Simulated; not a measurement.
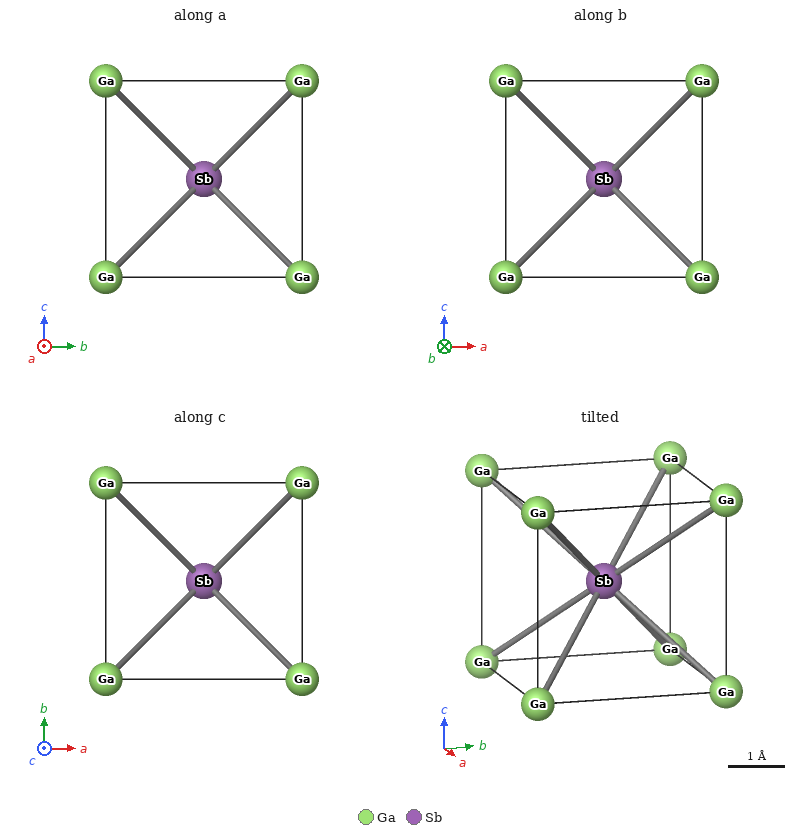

Structure drawing (ball-and-stick), viewed along the a axis, along the b axis, along the c axis and slightly off an axis. The conventional unit cell is outlined; an atom on or near a face, edge or corner is repeated at each equivalent position.

Lattice parameters: a = 3.533 Å, b = 3.533 Å, c = 3.533 Å, α = 90.00°, β = 90.00°, γ = 90.00°.

> Reconstruct the structure as a table of Wyckoff sites.

Space group Pm-3m (No. 221).
```
atom  site       x       y       z
  Ga    1a  0.0000  0.0000  0.0000
  Sb    1b  0.5000  0.5000  0.5000
```

Its origin is a structure type filled with these elements by a generator (whether the compound takes this form wasn't checked). Earlier steps of the study may have refined or changed the cell and positions. It was run through an electronic-structure code as a DFT input.

Time and hardware: the PBEsol single point behind this (2 atoms in its input) needed 2.7 s of wall time on one thread (processor not recorded). The program was a development build.
